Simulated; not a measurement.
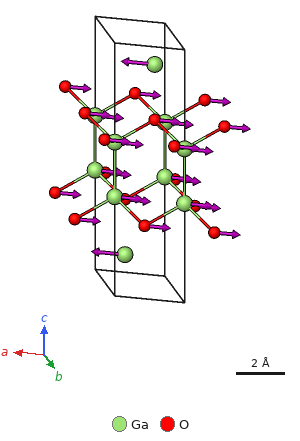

Lattice vibrations of solid Ga2O (a generated structure), space group P-3m1 (No. 164), at the zone centre. The optical levels lie at 40 (×2), 49 (×2), 50, 67 (×2), 102, 177, 380, 394, 431 (×2), 437 (×2) cm⁻¹. One mode is drawn. The purple arrows are the displacements of the atoms (eigenvector over the root of the mass), of arbitrary overall length and sign. A ball-and-stick model of the cell of the calculation, seen from a free direction.

These are results of an electronic-structure code, DFT PBEsol, scalar-relativistic, plane waves, PAW, not measurements. Settings: plane-wave cutoff 420 eV; k-point mesh 12 × 12 × 4; occupations fermi dirac; smearing width 0.15 eV; no spin polarisation.

The frequencies depend somewhat on the k-mesh and the smearing.

Question: Which of these frequencies is the drawn mode's?

Answer: The level at 40 cm⁻¹. This is the E_u mode (doubly degenerate; one member of the set is drawn), the lowest optical level, infrared-active by symmetry. The Ga (2d) sublattice moves against the Ga (2c) and O sublattices, along a; the kinetic energy is shared as Ga 92 %, O 8 %. In this calculation the crystal has no gap, so free carriers would screen its infrared response.

Limits of the set-up: without a dispersion correction the spacing of layers or molecules that only dispersion holds together is unreliable.

A run of the PBEsol phonon calculation behind this took 1.9 min (wall time) on 2 threads of Intel Xeon 6975P-C (Granite Rapids), with a peak memory of 2.2 GiB. Launch command: `dft run input.yaml --threads 2 --pin off --max-ram 7168MiB --backend cpu --events-out ev --progress --plain --runs-dir out`. The host was shared, so the time is rough. The program was a development build.
